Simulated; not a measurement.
System: Ag, space group P6_3/mmc (No. 194).

The given structure:
```
Ag
1.0
     2.85448    0.00000    0.00000
    -1.42724    2.47205    0.00000
     0.00000    0.00000    9.43918
Ag
4
Direct
  0.33333 0.66667 0.25000
  0.66667 0.33333 0.75000
  0.00000 0.00000 0.00000
  0.00000 0.00000 0.50000
```

Computed with an electronic-structure code: plane-wave DFT, scalar-relativistic PAW made under PBE with cores redone for the functional, no dispersion; the given relaxed cell is scaled uniformly, energy at zero smearing counts from the unscaled cell, pressure at the given Fermi-Dirac smearing is positive in compression. Level: PBEsol, no spin polarisation.

wave cutoff 420 eV; smearing width 0.1 eV; k mesh 17×17×5.

V(given) is 16.65 Å³/atom.

Predict the energy change per atom against V/V(given). The V/V(given) takes the values 0.88, 0.92, 0.96, 1.00, 1.04, 1.08, 1.12.

A third-order Birch–Murnaghan fit gives V0 = 16.66 Å³/atom, B0 = 119 GPa and B′ = 5.7. The energy change per atom is 119 meV at V/V(given) 0.88 and 68 meV at 1.12; the lowest computed point is at V/V(given) 1.00 (0 meV).

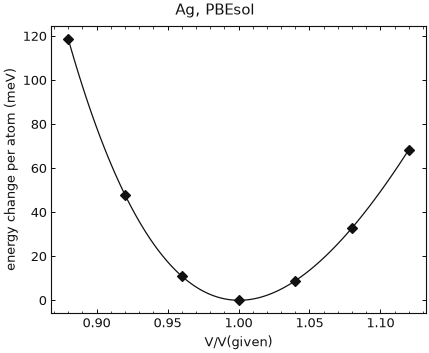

Cost: 7 timed runs behind this (PBEsol equation of state; inputs of 4 atoms) needed 5.3 to 9 s of wall time each (median 6.5 s), on 2 threads (processor not recorded). The program was a development build.
